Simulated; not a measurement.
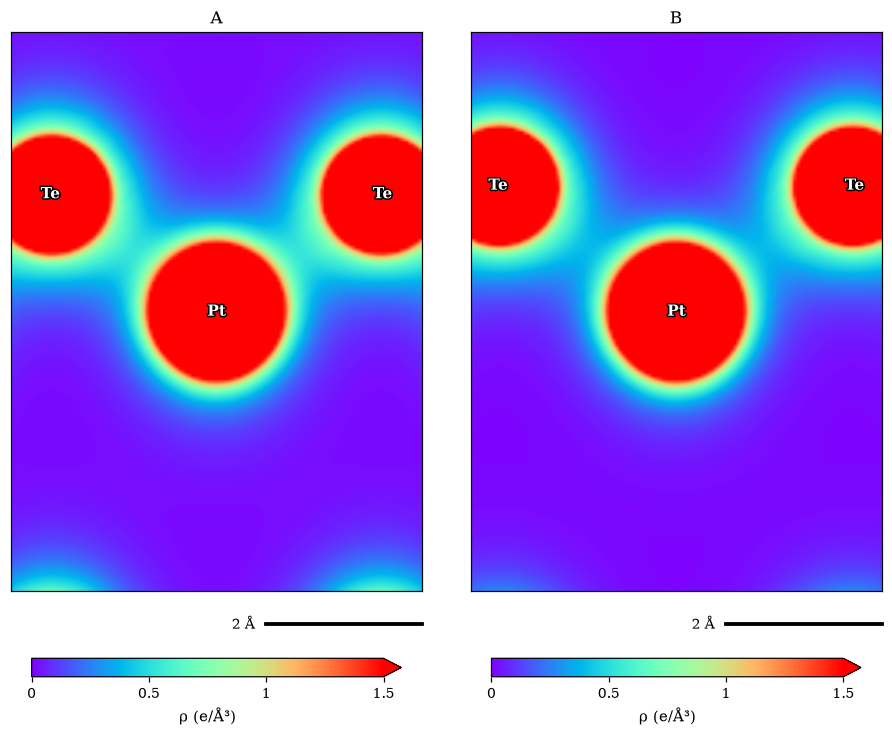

TePt. The valence electron density of two cells that differ in size, on the (011̄) plane of each (indices in the axes of the calculation cell), at one length scale and on one colour scale; one has 27.7 and the other 34.2 Å³ an atom.

Space group F-43m; a generated structure, not necessarily the stable one; built by placing these elements on a known structure type.

Theory: Kohn-Sham DFT of a periodic cell, HF, built-in PAW.

Question: Which panel shows the smaller cell, and what does the compression change?

Answer: Panel A is the smaller cell, by 19 % in volume. From the larger cell to the smaller, Te–Pt goes from 2.81 to 2.62 Å, and the density at its midpoint from 0.39 to 0.54 e/Å³; the pressure goes from −11 to 0.0 GPa.

Time and hardware: of two timed runs behind this (inputs of 2 atoms), the shorter took 12 s of wall time and the longer 3 min, on one NVIDIA H100 GPU, with 2 threads of AMD EPYC 7R13 (Zen 3). The hosts were shared with other jobs. The program was a development build.
